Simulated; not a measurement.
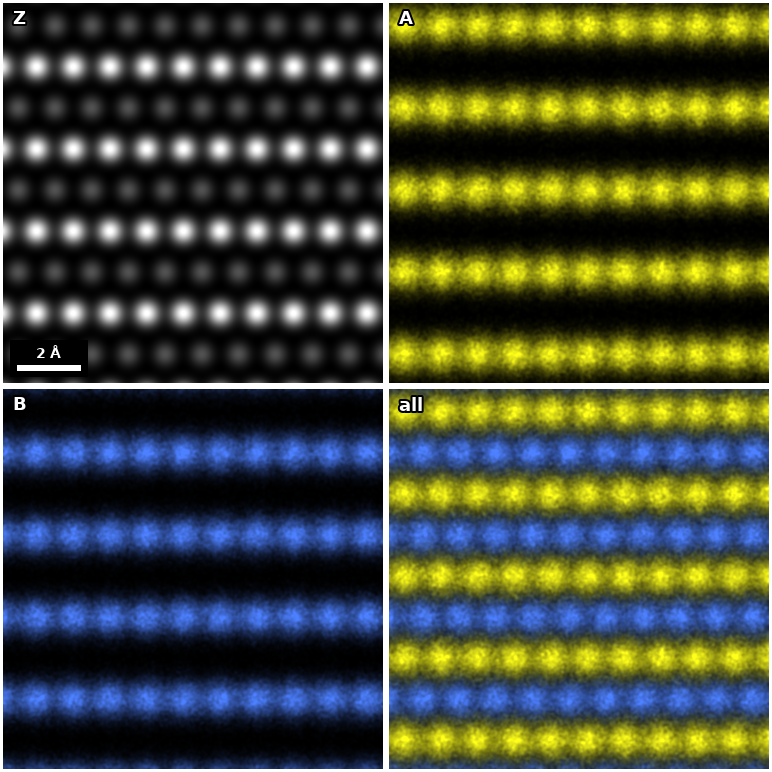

AlN (Pm-3m, No. 221) along [210]. Panel Z: Simulated incoherent Z contrast: every atom adds Z^1.7 spread by a probe of 0.64 Å full width; channelling and multiple scattering are left out. The probe carries 25 % of its weight in a tail 2.5 times as wide. The other panels are simulated element maps (the number of atoms of one element along the beam, blurred by 0.9 Å, with counting noise; each on its own scale, no channelling); the last overlays them. Atomic positions: the geometry relaxed with DFT, PBEsol, plane waves, PAW.

```
Al N
1.0
     2.59322    0.00000    0.00000
     0.00000    2.59322    0.00000
     0.00000    0.00000    2.59322
Al N
1 1
Direct
  0.00000 0.00000 0.00000
  0.50000 0.50000 0.50000
```

> Which element does each lettered map show?

A: N, B: Al. The projected cell (1.16 × 2.59 Å, 90°) holds 2 columns: 1 of Al and 1 of N. No column is shared by two of the mapped elements.

Run time: the PBEsol relaxation behind this (2 atoms in its input) took 2 s on 2 threads of AMD EPYC 7R13 (Zen 3), with a peak memory of 0.41 GiB. The host was shared with other jobs. The program was a development build.
